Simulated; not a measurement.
## Electronic structure of GdN in real space

```cif
data_structure
_symmetry_space_group_name_H-M 'P 1'
_symmetry_Int_Tables_number 1
_cell_length_a 4.0627
_cell_length_b 4.0627
_cell_length_c 5.0659
_cell_angle_alpha 90.000
_cell_angle_beta 90.000
_cell_angle_gamma 120.000
_cell_volume 72.41
loop_
_atom_site_label
_atom_site_type_symbol
_atom_site_fract_x
_atom_site_fract_y
_atom_site_fract_z
_atom_site_occupancy
Gd1 Gd 0.66667 0.33333 0.04978 1
Gd2 Gd 0.33333 0.66667 0.54978 1
N1 N 0.66667 0.33333 0.57542 1
N2 N 0.33333 0.66667 0.07542 1
```

Space group P6₃mc; started from the wurtzite prototype, which need not be the ambient phase; spin-polarised.

These are results of an electronic-structure code, DFT PBE, scalar-relativistic, plane waves, PAW, not measurements.

In a PAW calculation such maps are meaningful between the atoms, not at the nuclei.

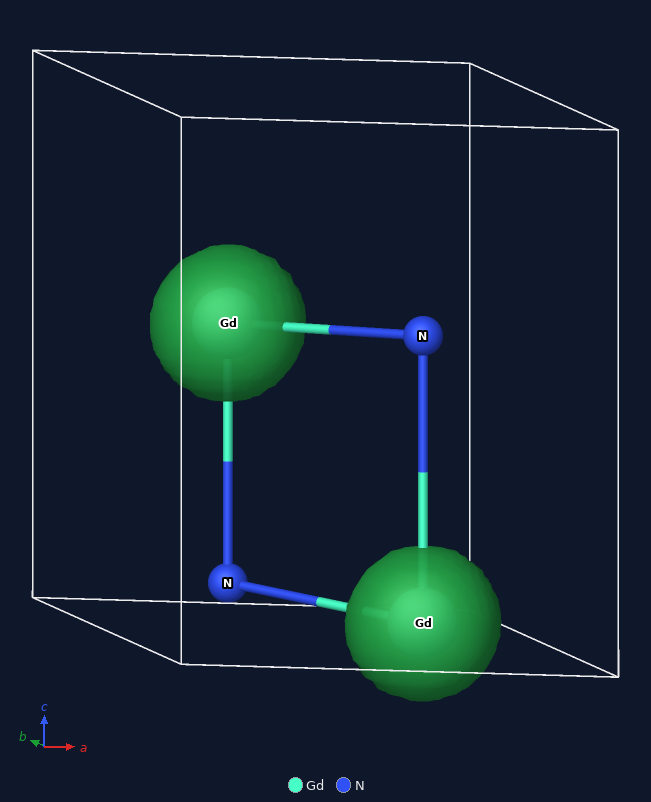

Figure 1. Isosurfaces of the spin density at +1 (green) and −1 e/Å³ (red), seen slightly off an axis. Sticks mark near contacts.

Question: Describe the spin distribution.

Answer: The largest spin moments sit on Gd: +6.8 μB (×2) in one cell of 4 atoms, with smaller moments on other sites: N (up to −0.07 μB): parallel moments (a ferromagnetic arrangement) in this solution. The cell of the calculation (4 atoms) carries 14.0 μB of net spin moment. Only one sign reaches the isovalue.

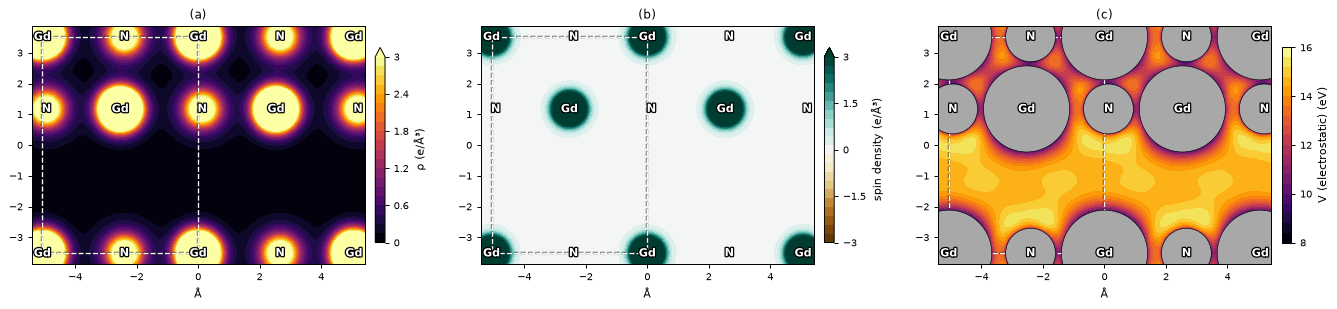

Figure 2. (a) valence charge density (pseudo); (b) magnetisation density (up minus down); (c) electrostatic potential energy of an electron on the (110) plane of the conventional cell. Grey discs cover the atomic cores in the potential map.

Question: Describe what can be read from this map.

Answer: Atoms in the plane: Gd and N. Gd–N (2.35 Å): ρ is about 0.48 e/Å³ halfway. Gd–N (2.40 Å): the density is about 0.43 e/Å³ at the midpoint. Gd–N (2.66 Å): the density is about 0.26 e/Å³ at the midpoint. Between the atoms the lowest density in this plane is 0.02 e/Å³.

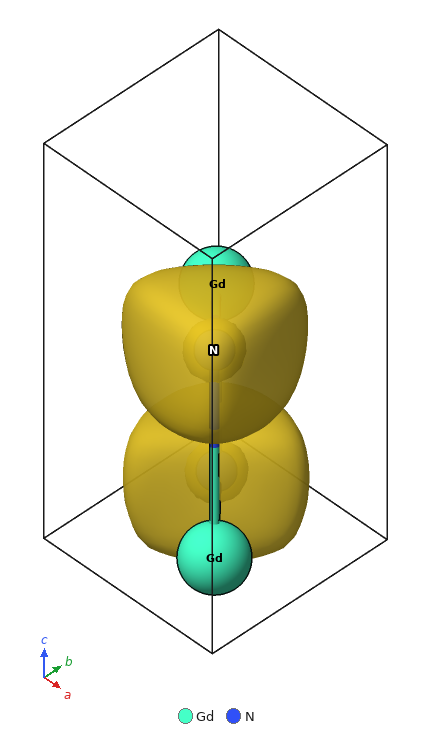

Figure 3. Isosurface of the ELF at 0.6 (yellow), seen at an oblique angle. Only the valence region is drawn (cores and ρ < 0.01 e/Å³ removed). Sticks mark near contacts.

Question: Describe the localisation domains.

Answer: The ELF exceeds this value in two regions wrapped around N (the valence shell of each), counted in one cell of 4 atoms. Regions shared between cells count once. Profiles from the grid: Gd–N (2.35 Å): the ELF peaks at about 0.80 in the valence shell of N, 0.6 Å from its nucleus, and drops to about 0.20 between the two atoms: no shared electron pair shows on this line. Gd–N (2.40 Å): the ELF peaks at about 0.80 in the valence shell of N, 0.7 Å from its nucleus, and drops to about 0.15 between the two atoms; no shared electron pair shows on this line.

Question: Does the calculation make it a metal, or give it a gap?

Answer: It is gapped, with a Kohn–Sham gap of 0.65 eV on the k-point mesh (the band edges may lie off the mesh, which would make the gap smaller).

Question: What Bader charges does the calculation give?

Answer: Electrons move from Gd towards N. Bader charges: Gd +1.76 and N −1.76 e.

Cost: the run behind this (4 atoms in its input, 2 SCF iterations) took 93 s of wall time on 2 threads of Arm Neoverse V2, with a peak memory of 0.93 GiB. Launch command: `dft run input.yaml --threads 2 --pin off --max-ram 2662MiB --backend cpu --events-out ev --progress --plain --runs-dir out`. The host was shared with other jobs. The program was a development build.
